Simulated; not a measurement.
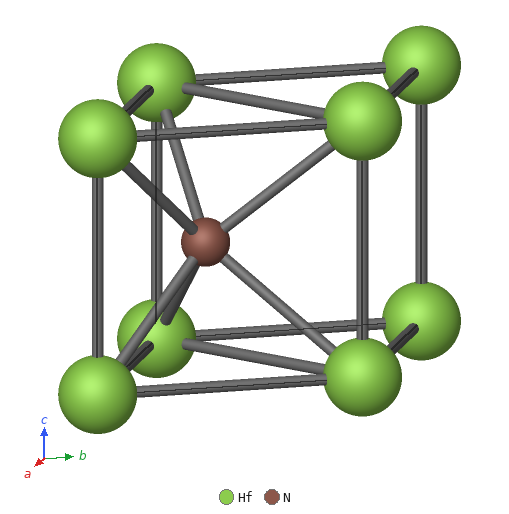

We look at a ball-and-stick model of the crystal slightly off an axis. The conventional unit cell is drawn as a box.

HfN, tungsten carbide (WC) type, space group P-6m2 (No. 187), a = 3.099 Å, b = 3.099 Å, c = 2.913 Å, α = 90.00°, β = 90.00°, γ = 120.00°. The starting point was a structure type filled with these elements by a generator (whether the compound takes this form wasn't checked). Earlier steps of the study, as a rule a relaxation of our own, may have changed the cell and positions, so they can lie some per cent off the listed ones. It went into a calculation with the program.

This one geometry was computed with an electronic-structure code (DFT, plane waves, PAW) at four levels of theory: PBE with spin-orbit coupling, PBEsol, LDA and r2SCAN.

> Which level gives the highest pressure at this volume, and what does that say about its equilibrium volume?

Highest: PBE with spin-orbit coupling (-0.4 GPa), which points to the largest equilibrium volume. Lowest, with the smallest volume: LDA (-13.8 GPa). Levels within 0.5 GPa of each other can't be told apart.

> How does the band gap change with the level of theory?

All levels give a metal.

> Collect the results in a table.

| level | cutoff (eV) | k-mesh of the run's cell | gap (eV) | pressure (GPa) |
| --- | --- | --- | --- | --- |
| PBE with spin-orbit coupling | 420 | 14×14×12 | metal | -0.4 |
| PBEsol | 420 | 14×14×12 | metal | -7.8 |
| LDA | 420 | 14×14×12 | metal | -13.8 |
| r2SCAN | 500 | 14×14×12 | metal | -4.0 |

Gaps are taken on the k-mesh, the band path or extra points of each run.

Wall-clock times with 2 atoms in the input: LDA single point, 4.4 s; PBEsol single point, 5 s; r2SCAN single point, 9.6 s; PBE single point with spin-orbit coupling, 25 s. They ran on 2 threads of Arm Neoverse V2. Launch command: `dft run input.yaml --threads 2 --pin off --max-ram 2662MiB --backend cpu --events-out ev --progress --plain --runs-dir out`. Each time covers all that its run computed. The hosts were shared, so the times are rough. The program was a development build.
